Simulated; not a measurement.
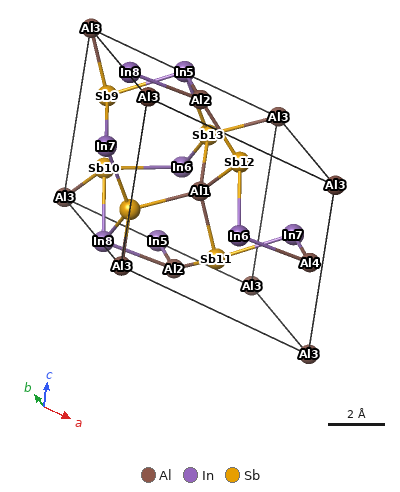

Fig. 1: The structure (ball-and-stick view of the reduced cell, seen slightly off an axis; atoms are numbered from 1 in the order of the input). An atom can appear more than once, as a periodic image.

# Al2In2Sb3: density-of-states calculation

The run: density-of-states calculation of Al2In2Sb3 (P1, 14 atoms in the cell). Method and program: DFT PBE, scalar-relativistic, plane waves, PAW, no spin polarisation.

The structure was built on a prototype by a generator; it need not be a known phase. It belongs to a series of runs on one base structure; here: 2 of 8 Sb atoms taken out at random, relaxed. Figures and captions count atoms from 1; the log counts them from 0 in places.

The input:
```yaml
crystal:
  lattice:
    - [0.688109, 8.521234, -0.018384]
    - [-8.959282, -0.733947, -0.02122]
    - [4.150386, -3.907788, 5.734379]
  atoms:
    - { symbol: Al, position: [0.9999890794, 0.5030315697, 0.0039382093] }
    - { symbol: Al, position: [0.4517369804, 0.4507732741, 0.9029722981] }
    - { symbol: Al, position: [0.9996022164, 0.0027951493, 0.003420733] }
    - { symbol: Al, position: [0.4525559469, 0.9524690531, 0.9040004833] }
    - { symbol: In, position: [0.4534111986, 0.4769282105, 0.5483553125] }
    - { symbol: In, position: [0.0981889463, 0.5692060306, 0.5517076615] }
    - { symbol: In, position: [0.4533155092, 0.9774505554, 0.5489838064] }
    - { symbol: In, position: [0.0966158823, 0.0681775424, 0.5503047604] }
    - { symbol: Sb, position: [0.377243662, 0.0852940841, 0.2359634182] }
    - { symbol: Sb, position: [0.858668242, 0.1467920142, 0.2403341419] }
    - { symbol: Sb, position: [0.3777361297, 0.5858343834, 0.2363657699] }
    - { symbol: Sb, position: [0.8581685702, 0.6460041006, 0.2401014732] }
    - { symbol: Sb, position: [0.8770176988, 0.6261311939, 0.7518860256] }
    - { symbol: Sb, position: [0.8769223555, 0.126321735, 0.7518339838] }
basis:
  ecutwfc: 420
kpoints:
  mp_grid: { grid: [5, 5, 5] }
hamiltonian:
  xc: pbe
scf:
  occupations: { method: gaussian, width: 0.1 }
  n_extra_bands: 8
output:
  forces: true
  stress: true
  eigenvalues: true
  populations: true
  dos:
    method: { smearing: { sigma: 0.1, scheme: gaussian } }
    projected: true
    de: 0.02
```

Command:
```bash
dft run input.yaml --threads 4 --pin off --max-ram 9216MiB --backend cpu --events-out ev --progress --plain --runs-dir out
```

Output:
```
scf.n_extra_bands = 8 over 77 filled bands (N_el = 154.0): the run solves 85 bands
Engine: dft, aarch64-unknown-linux-gnu
Pseudopotentials: kind: paw
Pseudopotential: Al, paw, valence charge 3, recommended cutoff 420 eV (normal), Al.paw
Pseudopotential: In, paw, valence charge 13, recommended cutoff 420 eV (normal), In.paw
Pseudopotential: Sb, paw, valence charge 15, recommended cutoff 420 eV (normal), Sb.paw
Functional definition: PBE
  parameter kappa = 0.804
  parameter beta = 0.06672455060314922
  exchange = pbe_x(kappa = kappa, mu = beta*pi^2/3)
  correlation = pbe_c(beta = beta)
Crystal: 14 atoms, lattice volume = 433.383 Å³
Basis set: ecut = 420 eV, 8499 PW (Γ), exchange–correlation on 120×128×120 points (8 copies of the dense FFT grid, shifted against one another)
Bands: 85, of which v1, the nominal top of the filled ones, is band 77 counted from 1 (76 counted from 0)
Symmetry: 1 space group operations
Space group: P1 (ITA 1), of the structure as read, at distance tolerance 7.6e-5 Å
k-points: 63 of 125 (time reversal used)
Non-local potential: Al, projectors of the file, l = 0: 2, l = 1: 2, l = 2: 1
Non-local potential: In, projectors of the file, l = 0: 2, l = 1: 2, l = 2: 2, l = 3: 2
Non-local potential: Sb, projectors of the file, l = 0: 2, l = 1: 2, l = 2: 2, l = 3: 2
PAW form: soft (Blöchl's): semilocal exchange-correlation on the pseudo side does not see the compensation charge
PAW one-centre angular grid: Al, 110 points (default); XC on 64 Gauss nodes
PAW one-centre angular grid: In, 590 points (default); XC on 64 Gauss nodes
PAW one-centre angular grid: Sb, 590 points (default); XC on 64 Gauss nodes
Initial density: superposition of atomic densities (neutral atoms: chi_scale 0, normalization atom), corrected by the library's trained network
Initial wavefunctions: pseudopotential atomic-orbital guess
Functional: x = pbe(κ = 0.804, μ = 0.2195149727645171), c = pbe(β = 0.06672455060314922)
SCF iter   1: F=—  HF=-63446.598224 eV  |F-HF|=—  |Δ(HF+E_count)|=         —  Δρ=1.78e-3  dr2=4.27e-2  ethr=1.77e-3  ⟨swp⟩=6.5  Hψ=21263  notcnv=0
preconditioner: auto → LDOS  [metal: Δε(μ)=0.005 eV  Ē_g=10.026 eV  σ=0.100 eV  W_gap=0.03  n_scr=84 (ndim 8)  ℏωp=17.3 eV  f_vac=0.014  D(μ)=5.57/eV (n_scr^D=22)  β→1.0]
SCF iter   2: F=—  HF=-63446.586858 eV  |F-HF|=—  |Δ(HF+E_count)|=   1.14e-2  Δρ=1.31e-3  dr2=1.26e-2  ethr=2.77e-5  ⟨swp⟩=2.0  Hψ=9475  notcnv=0  defer=1
SCF iter   3: F=—  HF=-63446.583770 eV  |F-HF|=—  |Δ(HF+E_count)|=   3.09e-3  Δρ=4.51e-4  dr2=1.32e-3  ethr=8.15e-6  ⟨swp⟩=2.0  Hψ=8210  notcnv=0  defer=1
SCF iter   4: F=—  HF=-63446.583450 eV  |F-HF|=—  |Δ(HF+E_count)|=   3.20e-4  Δρ=8.28e-5  dr2=3.96e-5  ethr=8.55e-7  ⟨swp⟩=2.0  Hψ=8202  notcnv=0  defer=1
SCF iter   5: F=—  HF=-63446.583632 eV  |F-HF|=—  |Δ(HF+E_count)|=   1.82e-4  Δρ=2.84e-5  dr2=5.34e-6  ethr=2.57e-8  ⟨swp⟩=2.0  Hψ=10128  notcnv=0  defer=1
SCF iter   6: F=—  HF=-63446.583632 eV  |F-HF|=—  |Δ(HF+E_count)|=   5.47e-7  Δρ=8.09e-6  dr2=4.23e-7  ethr=3.47e-9  ⟨swp⟩=2.0  Hψ=9794  notcnv=0  defer=1
SCF iter   7: F=-63446.583632 eV  HF=-63446.583632 eV  |F-HF|=6.72e-9  |Δ(HF+E_count)|=   2.67e-8  Δρ=2.31e-6  dr2=3.10e-8  ethr=6.49e-11  ⟨swp⟩=10.9  Hψ=24043  notcnv=0
SCF 1 converged in 7 iterations: F = -63446.583632 eV  dr2 = 3.10e-8
  greatest PAW one-centre occupation: 0.996 electrons in one spin orbital (limit 2), on the Sb atom at site 12 (counted from 0), in its partial waves of l = 2
```

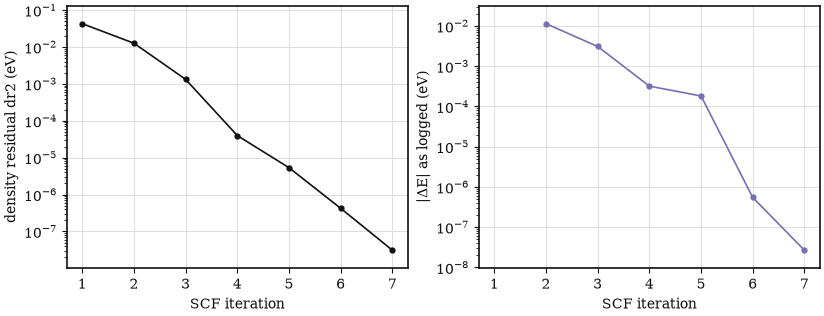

Fig. 2: Convergence of the self-consistent field: density residual dr2 and size of the energy change against the SCF iteration. The residual falls at every step.

```
SCF converged after 7 iterations
Free energy (F): -63446.583632 eV
Harris-Foulkes:  -63446.583632 eV  (|F-HF|=6.72e-9)
Internal energy: -63446.554535 eV  (E = F + TS)
E sigma→0 (E₀):  -63446.569083 eV
Entropy (-TS):   -0.029097 eV (-2.078 meV/atom)
Fermi energy:    6.765199 eV
--- Per-component energies (eV) ---
  E_band       = -1466.915199
  E_kinetic    = 2290.092683
  E_local      = -17049.170247  (includes V_loc(G=0)·N_el)
  E_nonlocal   = 3685.459968
  E_hartree    = 7441.267828
  E_xc         = -1843.181478
  E_vxc        = -1080.071552  (∫ρ·V_xc dr)
  E_paw        = -45940.699148  (= ΣΔE_a)
  E_vpaw       = -4195.757351  (= ΣTr[D̂ρ^β])
  E_aug_tail   = 0.000086  (compensation charges beyond the density's cutoff)
  E_ewald      = -12030.324226
  E_smearing   = -0.029097  (= −TS)
  E_closure    = -0.000000  (closes the sum)
  Σ components = -63446.583632   (vs F -63446.583632, Δ=0.00e0)
--- Forces (eV/Å), atoms counted from 1 ---
  atom   1  Al     0.00446946     0.02129543     0.01299257
  atom   2  Al     0.00487519    -0.02329563    -0.00344535
  atom   3  Al     0.00375440     0.02172395     0.01106406
  atom   4  Al     0.01281074    -0.02657823    -0.00650837
  atom   5  In    -0.02123283     0.01534100     0.01843357
  atom   6  In     0.02241936    -0.03058478    -0.00154048
  atom   7  In    -0.01914771     0.02115718     0.01471643
  atom   8  In     0.02431854    -0.02824867    -0.00053566
  atom   9  Sb    -0.01201348     0.03479716     0.01967960
  atom  10  Sb    -0.00356949    -0.02495555     0.05071292
  atom  11  Sb    -0.00942795     0.03369678     0.01902209
  atom  12  Sb    -0.00025663    -0.02316235     0.04891632
  atom  13  Sb    -0.00525359     0.00714341    -0.09198739
  atom  14  Sb    -0.00174394     0.00167340    -0.09149158
  max |Σ_I F_I| component: 2.87e-5 eV/Å
--- Stress (GPa, compression-positive) ---
       -0.005925      -0.062310       0.040109
       -0.062309      -0.025664      -0.051135
        0.040109      -0.051135       0.145876
  P = ⅓ Tr σ = 0.0381 GPa (0.381 kbar)
--- Band table (eV; the first three rows and the last of 63) ---
  k-point 0: bands = ["-21.7041", "-21.7019", "-21.6988", "-21.6965", "-21.6775", "-21.6769", "-21.6761", "-21.6755", "-21.6733", "-21.6721", "-21.6701", "-21.6684", "-21.6669", "-21.6654", "-21.6650", "-21.6639", "-21.6581", "-21.6564", "-21.6440", "-21.6432", "-21.6393", "-21.6388", "-21.6383", "-21.6374", "-21.6300", "-21.6278", "-21.6277", "-21.6252", "-21.6147", "-21.6125", "-7.7498", "-7.7419", "-7.7084", "-7.7000", "-7.6955", "-7.6742", "-7.6741", "-7.6629", "-7.6580", "-7.6551", "-7.6308", "-7.6187", "-7.6095", "-7.6080", "-7.5965", "-7.5923", "-7.5904", "-7.5849", "-7.5491", "-7.5473", "-3.7594", "-2.4393", "-2.3237", "-2.2732", "-1.8405", "-1.7227", "0.8763", "1.2193", "1.2362", "1.3490", "1.4111", "1.7533", "2.2642", "2.4127", "3.5971", "4.8116", "4.9840", "4.9909", "5.2296", "5.6971", "5.9110", "6.1615", "6.1636", "6.6078", "6.7226", "7.2796", "7.4118", "7.4125", "7.7277", "7.8926", "7.8989", "8.2330", "8.2906", "8.3200", "8.4046"]
  k-point 1: bands = ["-21.7040", "-21.7019", "-21.6988", "-21.6964", "-21.6773", "-21.6769", "-21.6761", "-21.6752", "-21.6732", "-21.6721", "-21.6699", "-21.6683", "-21.6669", "-21.6654", "-21.6650", "-21.6642", "-21.6582", "-21.6566", "-21.6439", "-21.6430", "-21.6394", "-21.6389", "-21.6384", "-21.6375", "-21.6296", "-21.6283", "-21.6276", "-21.6256", "-21.6148", "-21.6126", "-7.7499", "-7.7420", "-7.7070", "-7.6999", "-7.6965", "-7.6741", "-7.6738", "-7.6630", "-7.6582", "-7.6550", "-7.6306", "-7.6185", "-7.6097", "-7.6082", "-7.5965", "-7.5921", "-7.5904", "-7.5849", "-7.5489", "-7.5476", "-3.6246", "-2.5120", "-2.3361", "-2.3288", "-2.0803", "-1.7183", "0.5835", "1.0433", "1.2912", "1.5880", "1.7392", "2.2442", "2.3585", "3.2635", "3.8587", "4.5267", "4.5529", "4.9129", "5.2999", "5.3539", "5.5172", "5.7546", "5.7753", "6.0595", "6.3981", "6.6479", "6.7142", "7.6783", "7.7978", "8.1546", "8.2304", "8.3460", "8.5363", "8.5943", "8.7986"]
  k-point 2: bands = ["-21.7040", "-21.7018", "-21.6987", "-21.6963", "-21.6769", "-21.6767", "-21.6761", "-21.6748", "-21.6731", "-21.6721", "-21.6696", "-21.6681", "-21.6668", "-21.6654", "-21.6652", "-21.6648", "-21.6584", "-21.6567", "-21.6437", "-21.6424", "-21.6396", "-21.6392", "-21.6385", "-21.6376", "-21.6290", "-21.6284", "-21.6275", "-21.6267", "-21.6149", "-21.6127", "-7.7501", "-7.7421", "-7.7052", "-7.6998", "-7.6977", "-7.6740", "-7.6733", "-7.6631", "-7.6584", "-7.6548", "-7.6301", "-7.6184", "-7.6101", "-7.6085", "-7.5965", "-7.5919", "-7.5903", "-7.5849", "-7.5488", "-7.5479", "-3.2581", "-2.6190", "-2.6059", "-2.4255", "-2.3426", "-1.7015", "0.0976", "1.4044", "1.4367", "1.7958", "2.4779", "2.7829", "2.9802", "3.9567", "4.2472", "4.4508", "4.5752", "4.5987", "4.6455", "4.8800", "5.0667", "5.1982", "5.2384", "5.6845", "6.0302", "6.1206", "6.1263", "6.5600", "7.1059", "7.1687", "8.2712", "8.2828", "8.6571", "9.2143", "9.4507"]
  k-point 62: bands = ["-21.7041", "-21.7019", "-21.6988", "-21.6965", "-21.6774", "-21.6768", "-21.6761", "-21.6755", "-21.6731", "-21.6721", "-21.6697", "-21.6684", "-21.6669", "-21.6654", "-21.6648", "-21.6640", "-21.6581", "-21.6564", "-21.6439", "-21.6429", "-21.6393", "-21.6389", "-21.6385", "-21.6376", "-21.6292", "-21.6285", "-21.6273", "-21.6261", "-21.6146", "-21.6128", "-7.7391", "-7.7336", "-7.7056", "-7.7037", "-7.6960", "-7.6798", "-7.6750", "-7.6661", "-7.6578", "-7.6564", "-7.6286", "-7.6196", "-7.6105", "-7.6083", "-7.5962", "-7.5937", "-7.5902", "-7.5847", "-7.5518", "-7.5505", "-3.4803", "-2.6585", "-2.5786", "-2.3026", "-1.9437", "-1.8314", "0.6961", "0.8246", "1.6955", "1.9682", "2.1045", "2.4985", "2.5049", "3.2070", "4.0015", "4.2586", "4.2721", "4.4787", "4.5820", "4.9207", "5.0530", "5.2901", "5.4033", "6.0045", "6.2917", "6.6003", "6.8442", "7.3578", "7.8509", "8.0191", "8.2329", "8.5763", "9.0595", "9.1707", "9.3716"]
--- Löwdin populations: 14 sites ---
  site symbol       q [e]
     0     Al      3.0148
     1     Al      2.9705
     2     Al      3.0143
     3     Al      2.9701
     4     In     13.0751
     5     In     13.0779
     6     In     13.0754
     7     In     13.0782
     8     Sb     14.8988
     9     Sb     14.9061
    10     Sb     14.8993
    11     Sb     14.9059
    12     Sb     14.8901
    13     Sb     14.8898
  spilling = 0.002166 (of n_electrons = 154.000000)
```

File populations.tsv:
```
# site	symbol	l	j	q
# orbitals = lowdin
# n_electrons = 154.000000
# spilling = 0.002166
0	Al	0_3S	-	1.009990
0	Al	1_3P	-	2.004771
1	Al	0_3S	-	1.199536
1	Al	1_3P	-	1.771007
2	Al	0_3S	-	1.009795
2	Al	1_3P	-	2.004518
3	Al	0_3S	-	1.197624
3	Al	1_3P	-	1.772511
4	In	0_5S	-	1.284472
4	In	1_5P	-	1.803930
4	In	2_4D	-	9.986748
5	In	0_5S	-	1.278379
5	In	1_5P	-	1.812901
5	In	2_4D	-	9.986607
6	In	0_5S	-	1.284479
6	In	1_5P	-	1.804198
6	In	2_4D	-	9.986725
7	In	0_5S	-	1.276996
7	In	1_5P	-	1.814653
7	In	2_4D	-	9.986545
8	Sb	0_5S	-	1.552615
8	Sb	1_5P	-	3.351947
8	Sb	2_4D	-	9.994226
9	Sb	0_5S	-	1.545652
9	Sb	1_5P	-	3.366403
9	Sb	2_4D	-	9.994073
10	Sb	0_5S	-	1.553308
10	Sb	1_5P	-	3.351731
10	Sb	2_4D	-	9.994244
11	Sb	0_5S	-	1.546402
11	Sb	1_5P	-	3.365458
11	Sb	2_4D	-	9.994087
12	Sb	0_5S	-	1.533596
12	Sb	1_5P	-	3.362773
12	Sb	2_4D	-	9.993759
13	Sb	0_5S	-	1.533152
13	Sb	1_5P	-	3.362868
13	Sb	2_4D	-	9.993749
```

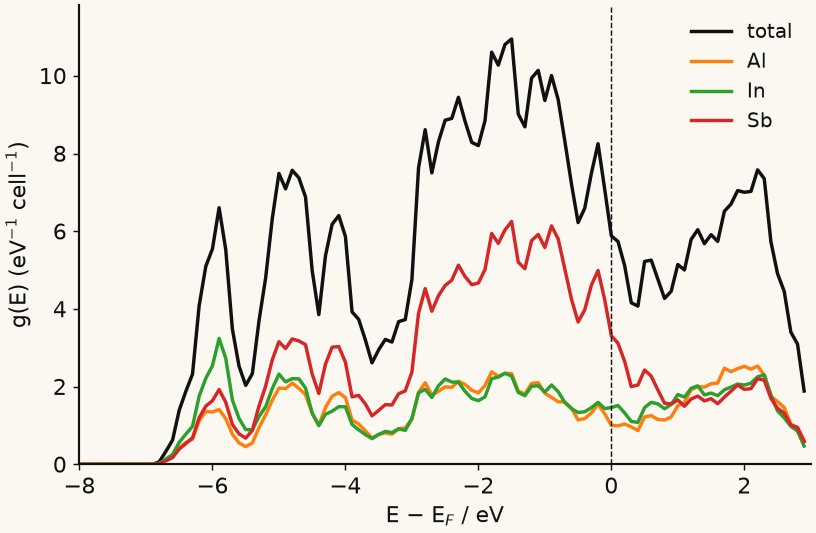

Fig. 3: Density of states (projected on Löwdin-orthogonalised atomic shells), with energies from the Fermi level. There are states at the Fermi level: a metal at this level of theory.

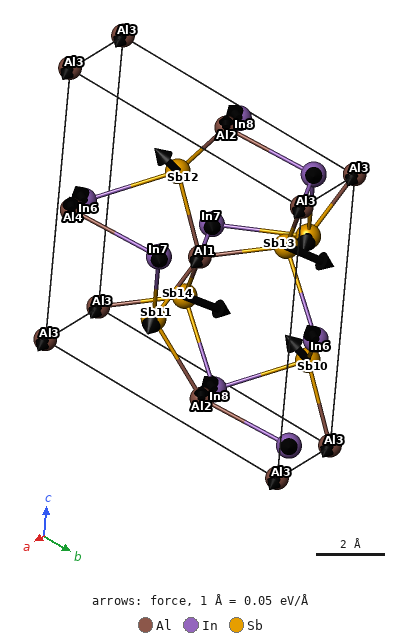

Fig. 4: Forces on the atoms as black arrows (ball-and-stick view of the reduced cell, seen slightly off an axis; atoms are numbered from 1 in the order of the input). The largest act on Sb13, Sb14 (0.09 eV/Å); Sb10 (0.06 eV/Å); Sb12 (0.05 eV/Å); Sb9, Sb11 (0.04 eV/Å), among others. The geometry is not a stationary point of this energy.

Results in brief:

```json
{"quantity": "outcome", "value": "converged"}
{"quantity": "space group (tolerance 0.01 Å)", "value": "P1 (1)"}
{"quantity": "electrons treated", "value": "154"}
{"quantity": "free energy", "value": "−63446.5836 eV"}
{"quantity": "Fermi energy", "value": "6.765 eV"}
{"quantity": "gap on the k-point mesh", "value": "none (metallic)"}
{"quantity": "pressure", "value": "0.04 GPa"}
{"quantity": "largest force (length of the vector)", "value": "0.092 eV/Å"}
{"quantity": "hardware", "value": "4 threads of Arm Neoverse V2, 24 GiB of memory available, shared host"}
{"quantity": "wall time", "value": "1.7 min (CPU time 6.8 min)"}
{"quantity": "peak memory", "value": "2.1 GiB"}
```
